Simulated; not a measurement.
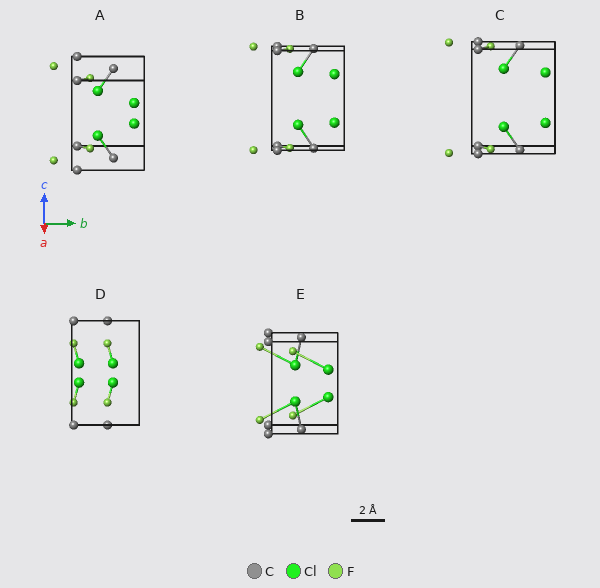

5 geometries from one relaxation of solid CCl₂F₂ (built on the MgH2O2-5 type type), in shuffled order. The picture is a ball-and-stick view of the conventional cell (2 times the calculation's cell), seen along the a axis. Lengths and directions refer to the drawn axes.

Theory: DFT, PBEsol, plane waves, PAW. (plane-wave cutoff 420 eV; k-point mesh 6 × 6 × 4; occupations fermi dirac; smearing width 0.03 eV; no spin polarisation; cell and atoms relaxed; force threshold 0.01 eV/Å; at most 120 steps)

Question: Order the frames from highest to lowest energy.

Answer: D, E, A, B, C. They are steps 0, 9, 16, 23, 51, at +4284 meV per atom, +1740 meV per atom, +130 meV per atom, +33.5 meV per atom relative to the last. Over 45 accepted moves (51 points after the start) the energy falls by 4284 meV per atom. Largest force component: 25 eV/Å at the start, 0.0057 eV/Å at the end. Pressure: 42.21 GPa at the start and 0.01 GPa at the end. The line search rejected the trial step at point 38 of the run, counted from 0. The SCF was repeated 5 times at an unchanged geometry on a basis and grid sized afresh for the cell, which shifted the energy by 13.5 meV per atom at most. The largest moves relative to the cell, 2.20 Å, are those of F atoms. By element the largest moves are F 2.20 Å, Cl 2.12 Å, C 0.24 Å. Cell: a 7.331 → 9.247 Å (+26.1 %), b 4.214 → 5.184 Å (+23.0 %), c 6.500 → 6.584 Å (+1.3 %), β 94.9° → 102.9°. Volume +53.8 %. Near-neighbour distances that change, for instance: Cl–Cl 2.514 → 5.180 Å, Cl–F 1.291 → 3.861 Å, C–Cl 3.404 → 1.766 Å, C–F 2.815 → 1.335 Å. New near contacts form, among them: C–Cl (3.40 → 1.77 Å), C–F (2.81 → 1.34 Å). Near contacts open, among them: Cl–F (1.29 → 3.86 Å). The space group stays C2 (No. 5).

The PBEsol relaxation behind this (5 atoms in its input) needed 1.9 min of wall time on 2 threads of Intel Xeon 6975P-C (Granite Rapids), with a peak memory of 0.52 GiB. Launch command: `dft run input.yaml --threads 2 --pin off --max-ram 2211MiB --backend cpu --events-out ev --progress --plain --runs-dir out`. The host was shared with other jobs. The program was a development build.
